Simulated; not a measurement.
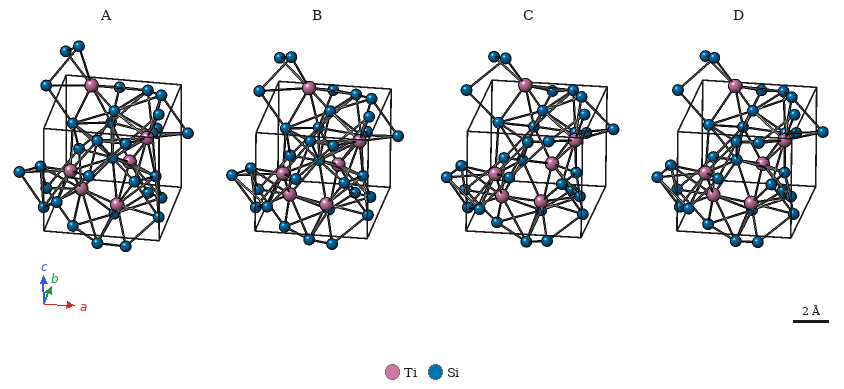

4 geometries from one relaxation of an amorphous cell of composition TiSi₂ (coarse preliminary run), in shuffled order. The picture is a ball-and-stick view of the cell of the calculation (origin shifted), seen from a free direction.

Case: the last frame of the dynamics.

Level of theory: DFT PBE, scalar-relativistic, plane waves, PAW. Settings: plane-wave cutoff 420 eV; k-point mesh 2 × 2 × 2; occupations gaussian; smearing width 0.1 eV; mesh shifted by (0.5, 0.5, 0.5); no spin polarisation; cell and atoms relaxed; force threshold 0.04 eV/Å; at most 70 steps.

> Order the frames from highest to lowest energy.

A, B, D, C. They are steps 0, 3, 6, 13, at +134 meV per atom, +20.4 meV per atom, +9.2 meV per atom relative to the last. The energy falls by 134 meV per atom in 10 accepted moves (13 points after the start). Largest force component: 1.8 eV/Å at the start, 0.04 eV/Å at the end. Pressure: −4.64 GPa at the start and 0.01 GPa at the end. The line search rejected the trial steps at points 9, 11 of the run, counted from 0. At 1 point the geometry stayed and the basis and grid were re-selected for the new cell (energy shift of 0.1 meV per atom at most each time). The largest move relative to the cell is that of a Si atom, 0.94 Å along [−3 1 −1]. Largest moves by element: Si 0.94 Å, Ti 0.54 Å. The drawn cell changes as follows: a 6.668 → 6.642 Å (−0.4 %), b 6.453 → 6.365 Å (−1.4 %), c 6.744 → 6.616 Å (−1.9 %), α 90.2° → 91.6°, β 91.6° → 89.7°, γ 85.7° → 82.9°; the volume changes by −4.1 %. Near-neighbour distances that change, for instance: Si–Ti 2.903 → 4.007 Å, Si–Si 2.675 → 3.778 Å, Si–Ti 3.001 → 3.972 Å, Si–Si 3.817 → 2.909 Å. Among the angles between lasting bonds that change: Ti–Si–Si 161.9° → 130.7°, Ti–Si–Ti 133.1° → 156.8°, Ti–Si–Si 104.9° → 125.7°.

Limits of the set-up: the k-point mesh may be coarse for a cell with partly filled bands; the periodic images lie only 6.5 Å apart, so the values are limited by the cell's size.

Cost: the PBE cell relaxation behind this (18 atoms in its input) needed 3.8 min (wall time) on 2 threads of AMD EPYC (Zen 3), with a peak memory of 0.6 GiB. Command: `dft run input.yaml --threads 2 --pin off --max-ram 5120MiB --backend cpu --events-out ev --progress --plain --runs-dir out`. The host was shared, and the program was a development build.
